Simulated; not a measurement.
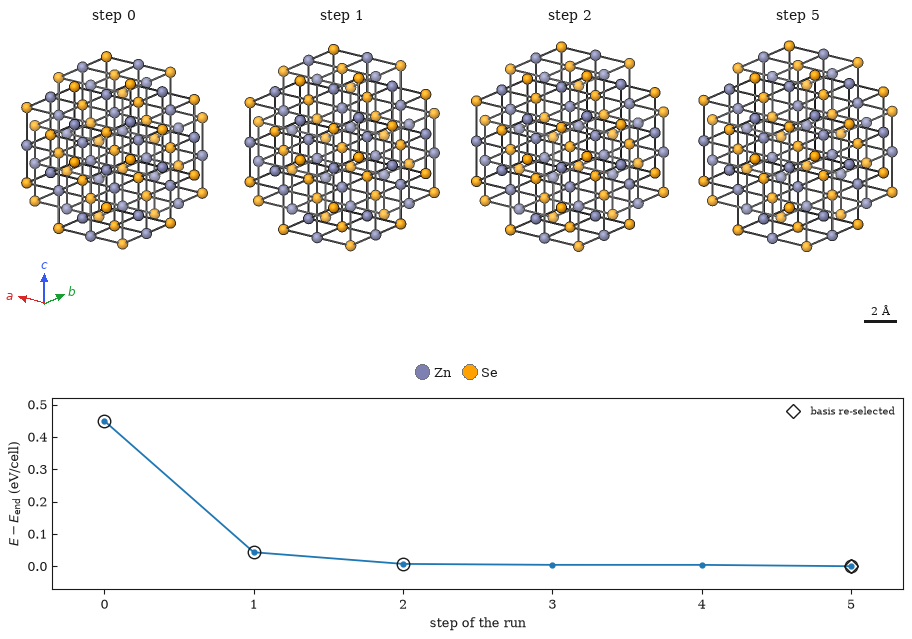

Frames of a relaxation of solid ZnSe (built on the rocksalt type), marked on the history of the run. Style: ball-and-stick. Shown: the conventional cell (4 times the calculation's cell), from a free direction. Lengths and directions refer to the drawn axes.

All numbers below come from an electronic-structure code, DFT, PBE, plane waves, PAW.

The input:
```yaml
crystal:
  lattice:
    - [0.0, 2.50273, 2.50273]
    - [2.50273, 0.0, 2.50273]
    - [2.50273, 2.50273, 0.0]
  atoms:
    - { symbol: Zn, position: [0.0, 0.0, 0.0] }
    - { symbol: Se, position: [0.5, 0.5, 0.5] }
kpoints:
  mp_grid: { grid: [8, 8, 8] }
hamiltonian:
  xc: pbe
scf:
  occupations: { method: fermi_dirac, width: 0.02 }
relax:
  f_tol: 0.005
  cell: {}
```

Run as
```bash
dft run input.yaml --threads 2 --pin off --max-ram 2211MiB --backend cpu --events-out ev --progress --plain --runs-dir out
```

What happens along the run?

The atoms keep their places relative to the cell (all moves are under 0.005 Å). The volume changes by +23.3 %, with a = b = c 5.005 → 5.367 Å (+7.2 %). Near-neighbour distances that change, for instance: Zn1–Se2 2.503 → 2.684 Å. The space group stays Fm-3m (No. 225). After 4 accepted moves (5 points after the start) the energy has fallen by 0.449 eV per cell of the calculation. All forces vanish by symmetry, so only the cell relaxes. The pressure goes from 23.89 to 0.03 GPa. At 1 point the geometry stayed and the basis and grid were re-selected for the new cell (energy shift of 4.2 meV per cell of the calculation at most each time). Energy changes below include the shifts from bases selected anew. From step 0 to 1: volume +15.3 %, energy −0.406 eV per cell of the calculation. From step 1 to 2: volume +4.8 %, energy −36.1 meV per cell of the calculation. From step 2 to 5: volume +2.0 %, energy −7.2 meV per cell of the calculation.

The PBE relaxation behind this (2 atoms in its input) took 4.2 s on 2 threads of Arm Neoverse V1, with a peak memory of 0.32 GiB. The host was shared, so the time is rough. The program was a development build.
